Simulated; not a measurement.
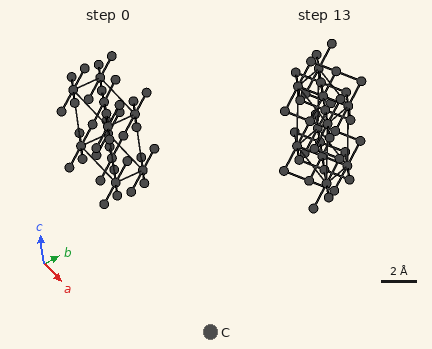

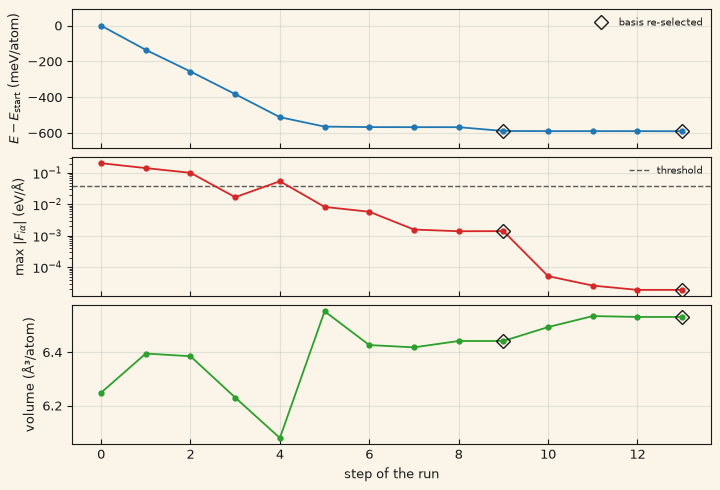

First and last geometry of a relaxation of a crystal of C (a generated structure, set up in I4/mcm) (coarse preliminary run), with the history of the run. A ball-and-stick model of the cell of the calculation, seen slightly off an axis.

These are results of DFT PBE, scalar-relativistic, plane waves, PAW, not measurements. Set-up: plane-wave cutoff 420 eV; k-point mesh 6 × 6 × 6; occupations gaussian; smearing width 0.1 eV; no spin polarisation; cell and atoms relaxed; force threshold 0.04 eV/Å; at most 70 steps.

> What do the curves and the structures tell?

It converged. The largest moves relative to the cell, 0.058 Å, are those of C atoms. The drawn cell changes as follows: a = b = c 3.660 → 3.845 Å (+5.1 %), α 106.8° → 100.0°, β 106.8° → 100.0°, γ 114.9° → 130.7°; the volume changes by +4.5 %. Some distances before and after: C–C 1.972 → 1.604 Å, C–C 1.544 → 1.747 Å. Bond angles that change, for instance: C–C–C 176.2° → 180.0°. The space group (tolerance 0.01 Å) goes from I4/mcm (No. 140) to P4/mmm (No. 123). Over 11 accepted moves (13 points after the start) the energy falls by 590 meV per atom. The largest force component goes from 0.21 to under 0.0001 eV/Å. Pressure: 23.57 GPa at the start and −0.03 GPa at the end. At 2 points the geometry stayed and the basis and grid were re-selected for the new cell (energy shift of 21.3 meV per atom at most each time).

Run time: the PBE cell relaxation behind this (6 atoms in its input) took 35 s of wall time on one thread of Arm Neoverse N1, with a peak memory of 0.3 GiB. The command was `dft run input.yaml --threads 1 --pin off --max-ram 2560MiB --backend cpu --events-out ev --progress --plain --runs-dir out`. The host was shared with other jobs. The program was a development build.
